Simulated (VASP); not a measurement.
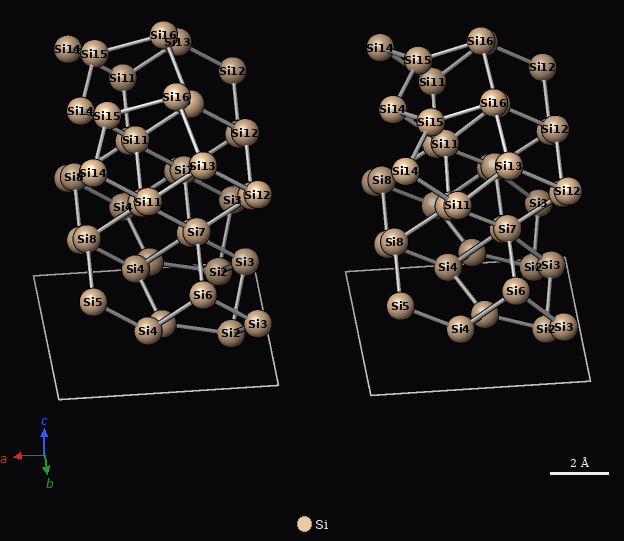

Two geometries of a slab of composition Si, drawn at one scale. One is the start of a relaxation, the other its converged end. A ball-and-stick model of the 1 × 2 repeat of the cell, outlined in the plane, without the vacuum (origin shifted), seen from a free direction.

Computed with Kohn-Sham DFT of a periodic cell, PBE, VASP PAW PBE potentials, recommended in VASP 6.6.1. Settings: plane-wave cutoff 520 eV; k-point mesh 4 × 7 × 1; occupations gaussian; smearing width 0.03 eV; no spin polarisation.

**Which geometry has the lower energy?**

The right one is the relaxed one. The run lets the atoms move in a fixed cell. After 31 geometry steps the energy has fallen by 1.499 eV per cell of the calculation. Largest force component: 1.1 eV/Å at the start, 0.0086 eV/Å at the end. A Si atom moves most relative to the structure's centre: 0.52 Å at 45° to the normal (+c side). The cell doesn't change. Some distances before and after: Si–Si 2.653 → 2.404 Å, Si–Si 2.500 → 2.303 Å, Si–Si 2.368 → 2.437 Å, Si–Si 2.368 → 2.414 Å. Among the angles between lasting bonds that change: Si–Si–Si 93.6° → 107.2°, Si–Si–Si 125.8° → 114.3°, Si–Si–Si 90.7° → 80.2°.

Cost: the PBE relaxation behind this (16 atoms in its input) took 22 min of wall time on 8 MPI ranks of Intel Xeon 6975P-C (Granite Rapids). Command: `mpirun -np 8 vasp_std > vasp.out`. The host was shared with other jobs.
